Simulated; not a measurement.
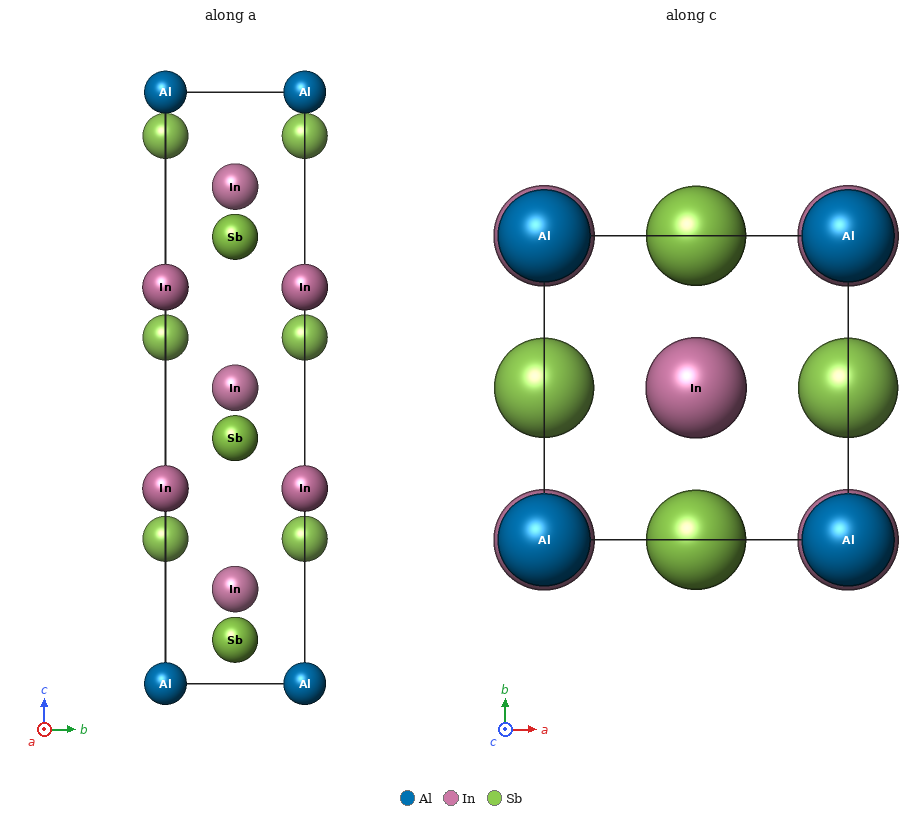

The image is a spheres-only drawing of a crystal, viewed along the a axis and along the c axis. The wireframe shows the conventional unit cell.

AlIn5Sb6, space group P-4m2 (No. 115), a = 4.64 Å, b = 4.64 Å, c = 19.71 Å, α = 90.00°, β = 90.00°, γ = 90.00°.

Method used: DFT r2SCAN, scalar-relativistic, plane waves, PAW. It ran with 500 eV cutoff, an 8×8×2 k-point grid, Gaussian smearing of 0.1 eV, no spin polarisation.

Classify it as metallic or gapped, with the value.

A semiconductor at this level, with a gap of 0.09 eV, direct.

How far is the cell from zero pressure?

The computed pressure is -1.4 GPa (stretched: it would shrink).

The structure was taken from a structure type filled with these elements by a generator (whether the compound takes this form wasn't checked). Earlier steps of the study, as a rule a relaxation of our own, may have changed the cell and positions, so they can lie some per cent off the listed ones. It was run through an electronic-structure code as a DFT input.

Time and hardware: the r2SCAN single point behind this (12 atoms in its input) needed 2.9 min (wall time) on 4 threads of Intel Xeon Platinum 8488C (Sapphire Rapids), with a peak memory of 4.3 GiB. The host was shared with other jobs. The program was a development build.
